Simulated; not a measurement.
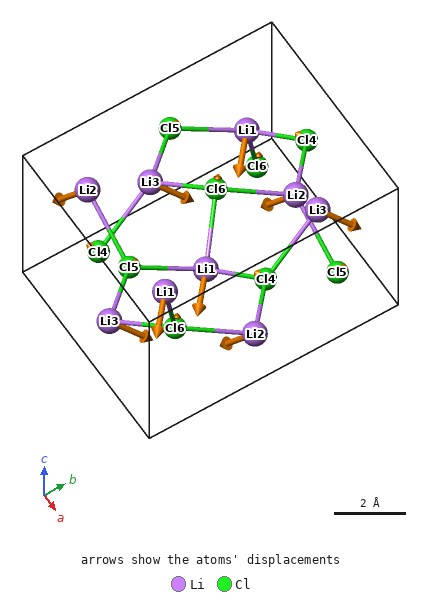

One vibrational mode of a crystal of LiCl (a generated structure) at the zone centre. Displacements are drawn as orange arrows; their common scale and sign are arbitrary. Style: ball-and-stick. Shown: the conventional cell (3 times the calculation's cell), from a free direction. Lengths and directions refer to the drawn axes.

Level of theory: DFT PBE, scalar-relativistic, plane waves, PAW. (plane-wave cutoff 420 eV; k-point mesh 6 × 6 × 6; occupations fixed; no spin polarisation)

Frequencies are those without the non-analytic (LO–TO) term.

What mode is this, and where does it lie in the spectrum?

Answer. This is the A₁ mode at 301 cm⁻¹, optical level 8 of 10, counted from below, infrared- and Raman-active by symmetry. It stretches the shortest Cl–Li bonds (2.35 Å); the kinetic energy is shared as Li 88 %, Cl 12 %. Its infrared intensity is 3.4 (D/Å)²/amu.

The PBE phonon run behind this took 20 min of wall time on one thread of Arm Neoverse V1, with a peak memory of 1.4 GiB. The host was shared with other jobs. The program was a development build.
